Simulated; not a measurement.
**Band-structure calculation of Na$_{2}$S (part 2 of 2)**

The same run, continued: Na$_{2}$S (I4/mmm, 3 atoms in the cell); DFT, HSE06, plane waves, PAW, no spin polarisation; cutoff 420 eV, 6×6×6 k-mesh, fixed occupations. The structure was built on a prototype by a generator. The geometry comes from this level: r2SCAN (a point of a series of strains). It belongs to a series of runs on one base structure; here: uniaxial_x strain -2.0%.

Geometry of the input (Å; fractional positions):
```
0.0000  3.2554  3.2554
3.1903  0.0000  3.2554
3.1903  3.2554  0.0000
S  0.0000  0.0000  0.0000
Na 0.2500  0.2500  0.2500
Na 0.7500  0.7500  0.7500
```

### File bands.tsv
```
# k_distance	band_0	band_1	band_2	band_3	band_4	band_5	band_6	band_7	band_8	band_9	band_10	band_11	band_12	band_13	band_14	band_15
# fermi_ev = 1.542718
# lock_threshold_ev = 1e-6
# [0, 0, 0] at k_distance = 0.000000
# [0.5, 0, 0.5] at k_distance = 0.965031
# [0.625, 0.25, 0.625] at k_distance = 1.309720
# [0.375, 0.375, 0.75] at k_distance = 1.908745
# [0.5, 0.5, 0.5] at k_distance = 2.501731
# [0.5, 0.25, 0.75] at k_distance = 3.184111
# levels_relative_to = fermi_ev
# free_energy_ev = -3879.130343
# largest_residual_norms_ev = 1.236e-4 2.407e-4 3.398e-4 2.931e-4 2.835e-4 4.505e-4 4.750e-4 4.796e-4 1.170e-4 8.109e-4 7.988e-4 7.364e-4 7.964e-4 7.736e-4 1.497e-3 1.065e-3
0.000000	-54.246752	-54.233557	-24.454435	-24.437994	-24.437994	-24.387424	-24.387028	-24.387028	-11.262036	-0.036157	-0.036157	0.000000	3.575555	9.014808	9.014808	9.016108
0.965031	-54.242596	-54.237389	-24.468741	-24.467018	-24.450342	-24.380170	-24.379422	-24.371426	-10.879344	-1.666658	-0.521076	-0.520961	4.778349	7.269112	10.006230	11.148449
1.309720	-54.241245	-54.238746	-24.464555	-24.456064	-24.442001	-24.392174	-24.388629	-24.373555	-10.884496	-1.395883	-1.040440	-0.400057	5.542898	7.748056	9.297440	9.940968
1.908745	-54.241245	-54.238746	-24.464555	-24.456064	-24.442001	-24.392174	-24.388629	-24.373555	-10.884496	-1.395883	-1.040440	-0.400057	5.542898	7.748056	9.297440	9.940968
2.501731	-54.240047	-54.240017	-24.427914	-24.424200	-24.416415	-24.415869	-24.415071	-24.412436	-10.967471	-1.838885	-0.205660	-0.142312	6.021937	7.677553	8.236492	8.404392
3.184111	-54.239994	-54.239994	-24.462892	-24.456205	-24.423760	-24.423760	-24.375825	-24.375024	-10.877439	-1.149877	-1.149877	-0.659577	5.851490	8.605868	8.605868	8.694819
```

### File rho_z.tsv
```
# z_ang	rho[e/angstrom^3]
# format = dft-planar-average/11
# lattice	0.000000000	3.255432451	3.255432451
# lattice	3.190323802	0.000000000	3.255432451
# lattice	3.190323802	3.255432451	0.000000000
# sites	3
# site	16	0.000000000	0.000000000	0.000000000
# site	11	1.595161901	1.627716225	1.627716225
# site	11	4.785485703	4.883148676	4.883148676
0.000000	2.449126e-1
0.142440	2.483423e-1
0.284879	2.593255e-1
0.427319	2.890281e-1
0.569759	3.586167e-1
0.712199	4.727745e-1
0.854638	6.026836e-1
0.997078	6.995138e-1
1.139518	7.213307e-1
1.281957	6.524162e-1
1.424397	5.098107e-1
1.566837	3.382863e-1
1.709276	1.905616e-1
1.851716	9.822593e-2
1.994156	5.638546e-2
2.136596	4.076393e-2
2.279035	3.636080e-2
2.421475	4.076393e-2
2.563915	5.638546e-2
2.706354	9.822593e-2
2.848794	1.905616e-1
2.991234	3.382863e-1
3.133673	5.098107e-1
3.276113	6.524162e-1
3.418553	7.213307e-1
3.560993	6.995138e-1
3.703432	6.026836e-1
3.845872	4.727745e-1
3.988312	3.586167e-1
4.130751	2.890281e-1
4.273191	2.593255e-1
4.415631	2.483423e-1
```

### File v_z.tsv
```
# z_ang	v_es[eV]	v_tot[eV]
# format = dft-planar-average/11
# xc	hse06
# density_cutoff_ev	1680
# datasets	S=:simpson_from_first_knot:soft:fock:shift=0	Na=:simpson_from_first_knot:soft:fock:shift=0
# lattice	0.000000000	3.255432451	3.255432451
# lattice	3.190323802	0.000000000	3.255432451
# lattice	3.190323802	3.255432451	0.000000000
# sites	3
# site	16	0.000000000	0.000000000	0.000000000
# site	11	1.595161901	1.627716225	1.627716225
# site	11	4.785485703	4.883148676	4.883148676
0.000000	3.159601e-1	-7.308133e0
0.142440	3.219237e-1	-7.291928e0
0.284879	3.259531e-1	-7.252063e0
0.427319	3.050991e-1	-7.252069e0
0.569759	2.759866e-1	-7.268255e0
0.712199	2.939566e-1	-7.191154e0
0.854638	3.806244e-1	-6.998727e0
0.997078	5.318949e-1	-6.652772e0
1.139518	7.909290e-1	-6.131707e0
1.281957	1.258692e0	-5.362043e0
1.424397	1.973765e0	-4.267991e0
1.566837	2.841004e0	-3.006762e0
1.709276	3.690452e0	-1.719685e0
1.851716	4.350287e0	-6.029940e-1
1.994156	4.744735e0	9.240675e-2
2.136596	4.922598e0	4.958192e-1
2.279035	4.970487e0	6.728010e-1
2.421475	4.922598e0	4.958192e-1
2.563915	4.744735e0	9.240675e-2
2.706354	4.350287e0	-6.029940e-1
2.848794	3.690452e0	-1.719685e0
2.991234	2.841004e0	-3.006762e0
3.133673	1.973765e0	-4.267991e0
3.276113	1.258692e0	-5.362043e0
3.418553	7.909290e-1	-6.131707e0
3.560993	5.318949e-1	-6.652772e0
3.703432	3.806244e-1	-6.998727e0
3.845872	2.939566e-1	-7.191154e0
3.988312	2.759866e-1	-7.268255e0
4.130751	3.050991e-1	-7.252069e0
4.273191	3.259531e-1	-7.252063e0
4.415631	3.219237e-1	-7.291928e0
```

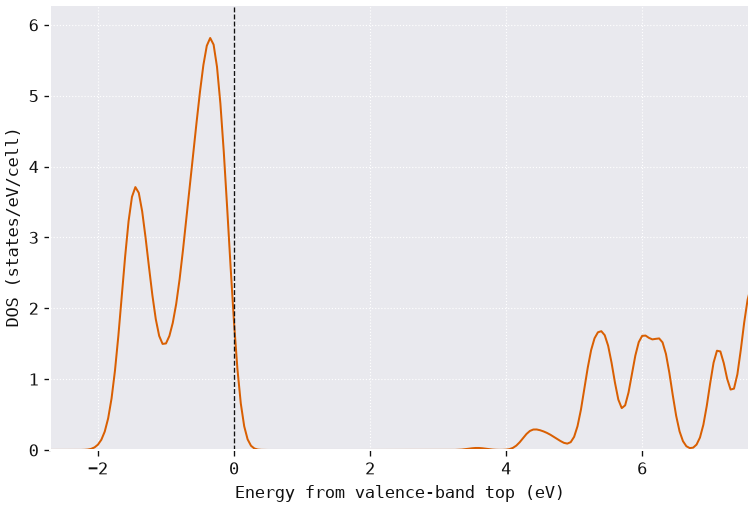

Fig. 1: Density of states (the curve is built from the levels of the k mesh with Gaussians 0.3 eV wide, which also blur the band edges), with energies from the valence-band top. There is a gap of 3.58 eV on the k-point mesh. Small ripples come from the finite k-point mesh.

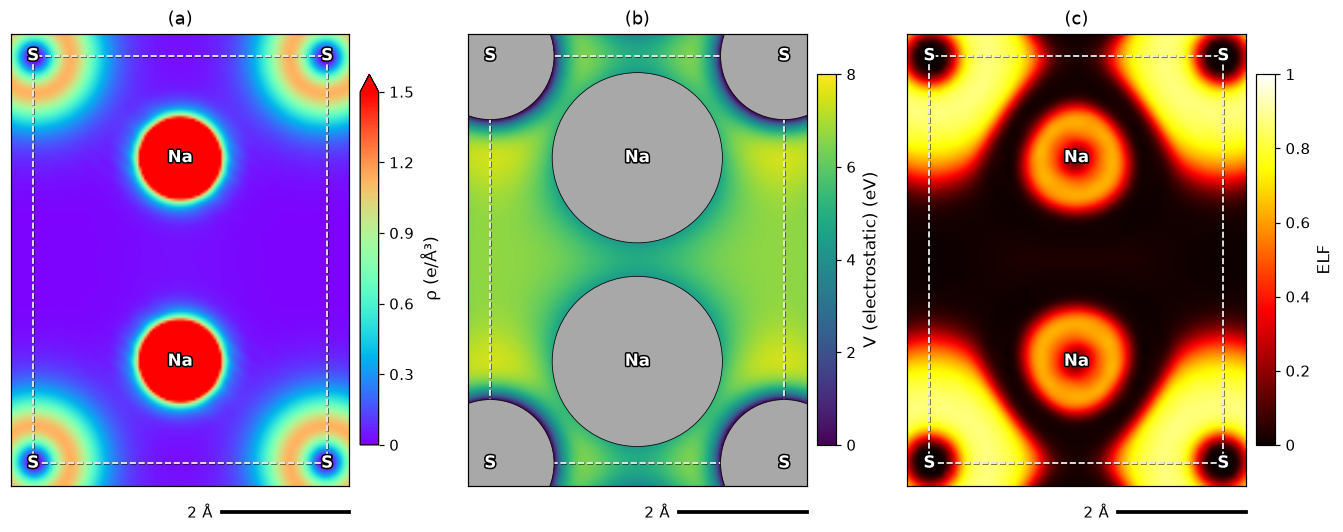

Fig. 2: (a) valence electron density; (b) electrostatic potential (local pseudopotential plus Hartree) felt by an electron; (c) electron localisation function on the (010) plane of the conventional cell. Grey discs, where drawn, cover atomic cores. Atoms in the plane: S and Na. Na–S (2.80 Å): the density is about 0.18 e/Å³ at the midpoint; the ELF is about 0.55 at the midpoint, which marks two separate closed shells. Away from the nuclei the density in this plane falls to 0.006 e/Å³ at its lowest. The strong features right at Na lie inside the PAW spheres (semicore, d or f shells) and say nothing about bonding. Outside the cores the potential energy rises away from the atoms and is highest about 1.6 Å from the nearest atoms; outside the discs it spans about 7 eV, and its zero is arbitrary. The fields are those of the smooth PAW valence density.

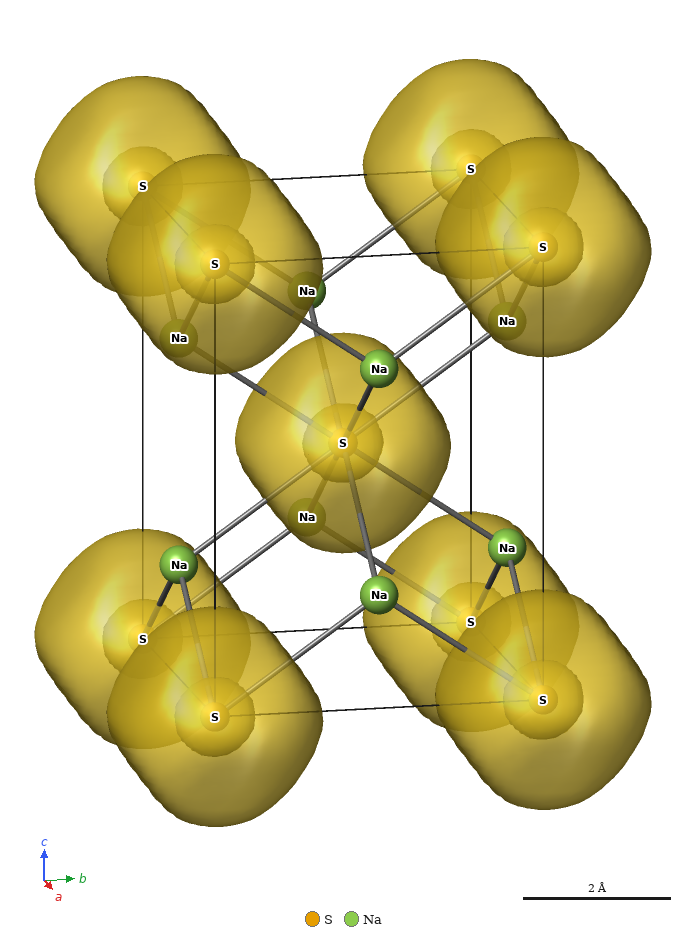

Fig. 3: Isosurface of the ELF at 0.7 (yellow), seen slightly off an axis. Core shells and regions of very low density are left out. Sticks mark near contacts. The outline is the cell set on symmetry axes.

The HSE06 single point behind this (3 atoms in its input) took 33 s of wall time on 4 threads of Arm Neoverse V1, with a peak memory of 1.5 GiB. Launch command: `dft run input.yaml --threads 4 --pin off --max-ram 4608MiB --backend cpu --events-out ev --progress --plain --runs-dir out`. The host was shared, so the time is rough. The program was a development build.
